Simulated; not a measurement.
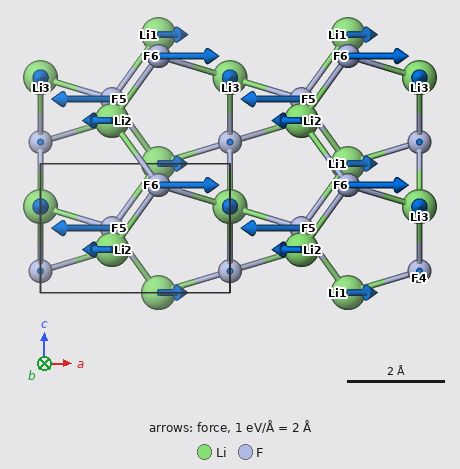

Starting geometry of a crystal of LiF (a generated structure, set up in P3_121) (coarse preliminary run) with the computed forces as blue arrows. A ball-and-stick model of the cell of the calculation, repeated 2 × 1 × 2 with one cell outlined, seen along the b axis.

Level of theory: DFT PBE, scalar-relativistic, plane waves, PAW.

Input file:
```yaml
crystal:
  lattice:
    - [4.55071084, 0.0, 0.0]
    - [-2.27535542, 3.94103119, 0.0]
    - [0.0, 0.0, 2.68375212]
  atoms:
    - { symbol: Li, position: [0.62265098, 0.62265098, 0.0] }
    - { symbol: Li, position: [0.37734902, 0.0, 0.33333333] }
    - { symbol: Li, position: [0.0, 0.37734902, 0.66666667] }
    - { symbol: F, position: [0.0, 0.62265098, 0.16666667] }
    - { symbol: F, position: [0.37734902, 0.37734902, 0.5] }
    - { symbol: F, position: [0.62265098, 0.0, 0.83333333] }
basis:
  ecutwfc: 420
kpoints:
  mp_grid: { grid: [6, 6, 6] }
hamiltonian:
  xc: pbe
scf:
  occupations: { method: gaussian, width: 0.1 }
  lower_state_search: "off"
output:
  forces: true
  stress: true
  eigenvalues: true
relax:
  adjacent_minimum: "off"
  f_tol: 0.04
  max_steps: 70
  cell: { stress_tol: 0.4 }
```

Run as
```bash
dft run input.yaml --threads 1 --pin off --max-ram 2560MiB --backend cpu --events-out ev --progress --plain --runs-dir out
```

### Is this structure relaxed? If not, where do the atoms go?

It isn't relaxed: the largest force vector, on F atoms, is 0.74 eV/Å. The atoms end up moving mostly along the starting forces (cosine between the two patterns 0.88). The largest moves relative to the cell, 0.052 Å, are those of F4, F5 and F6. F4 goes along +b. By element the largest moves are F 0.052 Å, Li 0.002 Å. Cell: a = b 4.551 → 4.896 Å (+7.6 %), c 2.684 → 2.921 Å (+8.8 %). Volume +26.0 %. Some distances before and after: Li1–F5 1.745 → 1.923 Å, Li1–F4 1.775 → 1.887 Å. Among the angles between lasting bonds that change: Li1–F6–Li3 122.1° → 125.0°, F4–Li2–F5 122.1° → 119.4°. The space group stays P3_121 (No. 152). The energy falls by 122 meV per atom in 6 accepted moves (8 points after the start). Largest force component: 0.74 eV/Å at the start, 0.012 eV/Å at the end. Pressure: 21.15 GPa at the start and 0.13 GPa at the end. At 2 points the geometry stayed and the basis and grid were re-selected for the new cell (energy shift of 19.3 meV per atom at most each time).

Timing: the PBE cell relaxation behind this (6 atoms in its input) took 34 s of wall time on one thread of Arm Neoverse V2, with a peak memory of 0.35 GiB. The host was shared with other jobs. The program was a development build.
